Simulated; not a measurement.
System: cubic perovskite-type SnPbO3, space group Pm-3m, 5 atoms in the cell, relaxed with r2SCAN.

```xyz
5
Lattice="4.0756 0.0000 0.0000 0.0000 4.0756 0.0000 0.0000 0.0000 4.0756" Properties=species:S:1:pos:R:3 pbc="T T T"
Pb    0.0000    0.0000    0.0000
Sn    2.0378    2.0378    2.0378
O     2.0378    2.0378    0.0000
O     2.0378    0.0000    2.0378
O     0.0000    2.0378    2.0378
```

Level of theory: PBE, built-in PAW set, no spin polarisation, no spin-orbit coupling, 6×6×6 k mesh, 420 eV cutoff, Fermi-Dirac smearing of 0.02 eV.

Predict the main features of the band structure. The path is Γ–X–M–Γ–R–X|R–M.

The material is gapped. The gap along this path is 1.48 eV and indirect, from the valence-band top at M to the conduction-band bottom at Γ; the smallest direct gap is 2.56 eV, at Γ. At R the top valence band lies only 0.03 eV lower. The top valence level at M is a single band, not degenerate (spin aside). The direct gaps are 2.56 eV at Γ and 3.04 eV at X.

Spin-orbit coupling is left out, which matters for Pb. The cell is at 6 GPa in this functional. The cell was built by a generator and needn't be a form met in nature.

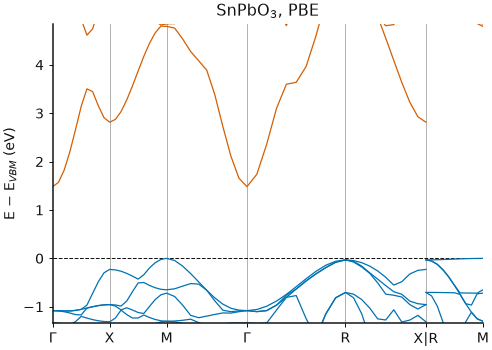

Band structure. Energies are counted from the top of the valence band.

Time and hardware: the PBE band structure behind this (5 atoms in its input) needed 3 s of wall time on 2 threads of AMD EPYC 7R13 (Zen 3), with a peak memory of 0.39 GiB. The command was `dft run input.yaml --threads 2 --pin off --max-ram 29491MiB --backend cpu --events-out ev --progress --plain --runs-dir out`. The host was shared, so the time is rough. The program was a development build.
